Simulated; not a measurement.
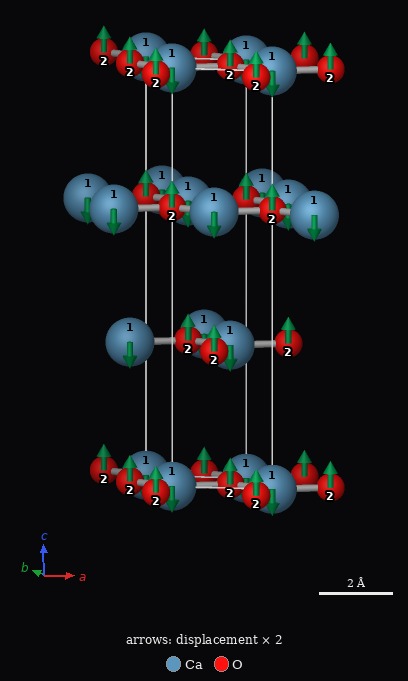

This is a relaxation of crystalline CaO (built on the BN-160 type type). The starting structure is drawn; green arrows show the displacements (the part carried along by the change of the cell is left out), 2 times their true length.

Style: ball-and-stick. Shown: the conventional cell (3 times the calculation's cell), slightly off an axis. Lengths and directions refer to the drawn axes.

All numbers below come from DFT, PBEsol, plane waves, PAW.

Input
```yaml
crystal:
  lattice:
    - [1.43801874, 0.8302405, 3.87679516]
    - [-1.43801874, 0.8302405, 3.87679516]
    - [0.0, -1.66048101, 3.87679516]
  atoms:
    - { symbol: Ca, position: [0.9996712, 0.9996712, 0.9996712] }
    - { symbol: O, position: [0.3327618, 0.3327618, 0.3327618] }
kpoints:
  mp_grid: { grid: [8, 8, 8] }
hamiltonian:
  xc: pbesol
scf:
  occupations: { method: fermi_dirac, width: 0.03 }
relax:
  f_tol: 0.01
  cell: {}
  max_steps: 120
```

Run as
```bash
dft run input.yaml --threads 2 --pin off --max-ram 29491MiB --backend cpu --events-out ev --progress --plain --runs-dir out
```

### What did the optimiser do to the structure, and how much energy did it gain?

The largest moves relative to the cell, 0.37 Å, are those of Ca1 and O2. Ca1 goes along −c. By element the largest moves are Ca 0.37 Å, O 0.37 Å. The volume changes by +25.1 %, with a = b 2.876 → 3.662 Å (+27.3 %), c 11.630 → 8.972 Å (−22.9 %). Among the contacts that change: Ca1–O2 3.874 → 2.243 Å, Ca1–Ca1 2.876 → 3.662 Å, Ca1–O2 (another image) 1.660 → 2.243 Å. New near contacts form: Ca1–O2 (3.87 → 2.24 Å). Among the angles between lasting bonds that change: Ca1–O2–Ca1 120.0° → 109.5°, O2–Ca1–O2 120.0° → 109.5°. The space group (tolerance 0.01 Å) goes from R3m (No. 160) to F-43m (No. 216). After 16 accepted moves (20 points after the start) the energy has fallen by 4647 meV per atom. The largest force component goes from 0.077 to 0.00016 eV/Å. Pressure: 146.44 GPa at the start and 0.00 GPa at the end. The SCF was repeated 4 times at an unchanged geometry on a basis and grid sized afresh for the cell, which shifted the energy by 105 meV per atom at most. The run took 16 s on 2 threads of AMD EPYC 7R13 Processor (Zen 3), with other jobs on the host, peak memory 0.47 GiB.
